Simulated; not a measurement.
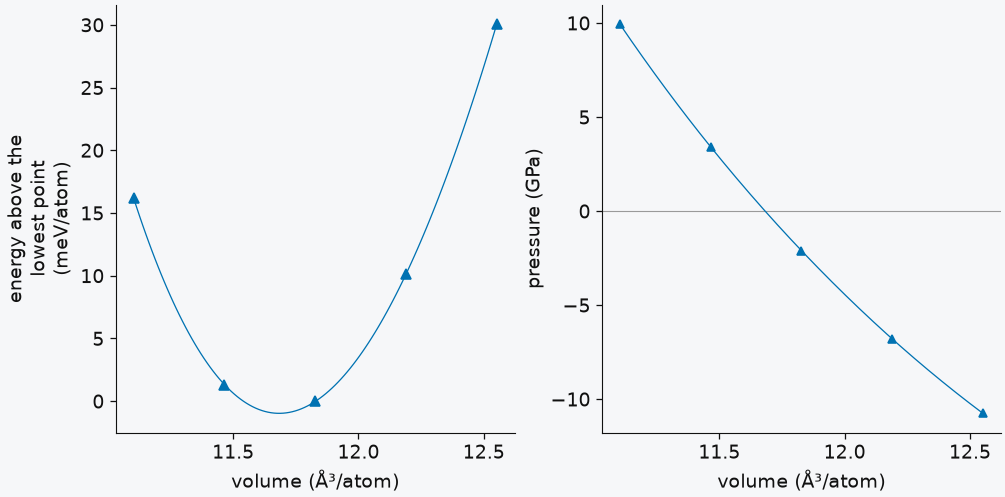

The plot gives the computed energy above the lowest point and pressure against volume for AlNi, space group Pm-3m (No. 221) (one of a set of cubic test structures, which need not be the stable phase).

Computed with a development build: equation of state of a cubic crystal from periodic Kohn-Sham density functional theory without spin, third-order Birch-Murnaghan fit to the free energies; pressure corrected for the finite basis. Level: HSE06.

| setting | value |
| --- | --- |
| structure type | CsCl |
| atoms in cell | 2 |
| space group number | 221 |
| lattice centring | simple cubic |
| k mesh | 4×4×4 |
| occupation method | Fermi–Dirac |
| occupation width | 0.1 eV |
| wave cutoff | 420 eV |
| datasets | soft-1 PAW |
| density tolerance | 1e-10 eV |
| bands | 15 |
| density cutoff ratio | 4 |
| search for lower states | default |
| exchange singularity | Wigner-Seitz |

### Give the fitted equation-of-state parameters.

A third-order Birch–Murnaghan fit gives V0 = 11.68 Å³/atom, B0 = 175 GPa and B′ = 4.2.

### How does the pressure vary with volume?

It falls from 9.9 GPa at volume 11.10 Å³/atom to −10.8 GPa at 12.55 Å³/atom, and changes sign near 11.69 Å³/atom.

Keep in mind: coarse k-mesh, values are not converged in k; run without spin, though Ni often carries a moment.
